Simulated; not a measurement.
Consider CaIn$_{4}$Pd.

```cif
data_structure
_symmetry_space_group_name_H-M 'P 1'
_symmetry_Int_Tables_number 1
_cell_length_a 4.3933
_cell_length_b 16.5201
_cell_length_c 7.2813
_cell_angle_alpha 90.000
_cell_angle_beta 90.000
_cell_angle_gamma 90.000
_cell_volume 528.46
loop_
_atom_site_label
_atom_site_type_symbol
_atom_site_fract_x
_atom_site_fract_y
_atom_site_fract_z
_atom_site_occupancy
Pd1 Pd 0.00000 0.77497 0.75000 1
Pd2 Pd 0.50000 0.27497 0.75000 1
Pd3 Pd 0.00000 0.22503 0.25000 1
Pd4 Pd 0.50000 0.72503 0.25000 1
In1 In 0.00000 0.93600 0.75000 1
In2 In 0.50000 0.43600 0.75000 1
In3 In 0.00000 0.06400 0.25000 1
In4 In 0.50000 0.56400 0.25000 1
In5 In 0.00000 0.50000 0.50000 1
In6 In 0.50000 0.00000 0.50000 1
In7 In 0.00000 0.50000 0.00000 1
In8 In 0.50000 0.00000 0.00000 1
Ca1 Ca 0.00000 0.12690 0.75000 1
Ca2 Ca 0.50000 0.62690 0.75000 1
Ca3 Ca 0.00000 0.87310 0.25000 1
Ca4 Ca 0.50000 0.37310 0.25000 1
In9 In 0.00000 0.31887 0.54707 1
In10 In 0.50000 0.81887 0.54707 1
In11 In 0.00000 0.68113 0.04707 1
In12 In 0.50000 0.18113 0.04707 1
In13 In 0.00000 0.68113 0.45293 1
In14 In 0.50000 0.18113 0.45293 1
In15 In 0.00000 0.31887 0.95293 1
In16 In 0.50000 0.81887 0.95293 1
```

Space group Cmcm; built by placing these elements on a known structure type; computed pressure about 5 GPa in this cell.

Level of theory: DFT, PAW plane waves, r2SCAN.

Predict the valence pseudo-density and electron localisation function between the atoms.

In–Pd (2.66 Å): ρ is about 0.36 e/Å³ halfway; the ELF is about 0.30 at the midpoint (no localised pair shows between them).
Ca–In (3.15 Å): the density is about 0.14 e/Å³ at the midpoint, with its minimum of 0.12 e/Å³ about 1.4 Å from Ca; the ELF is about 0.30 at the midpoint and 0.05 at its lowest between the atoms; no localised pair shows between them.
Ca–Pd (3.29 Å): ρ is about 0.13 e/Å³ halfway, with its minimum of 0.11 e/Å³ about 1.4 Å from Ca; the ELF is about 0.25 at the midpoint; no shared electron pair shows on this line.

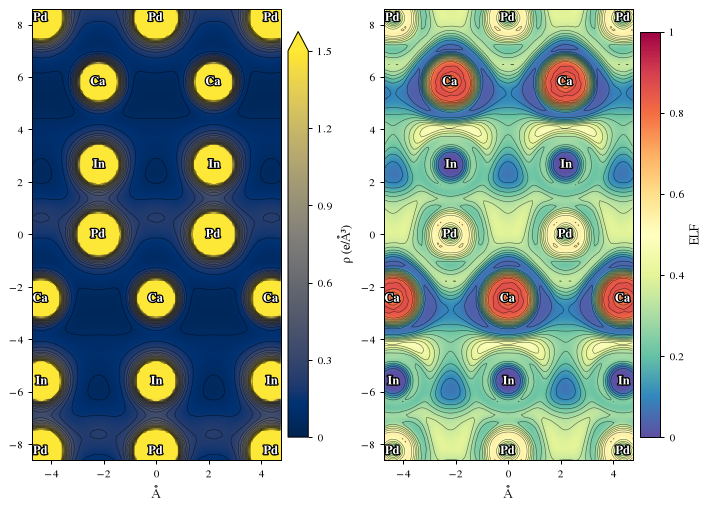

Computed valence pseudo-density and electron localisation function on the (001) plane of the conventional cell, in this order. 

Run time: the run behind this (12 atoms in its input) needed 2.5 min of wall time on 2 threads (processor not recorded). The command was `dft run input.yaml --threads 2 --pin off --max-ram 2560MiB --backend cpu --events-out ev --progress --plain --runs-dir out`. The program was a development build.
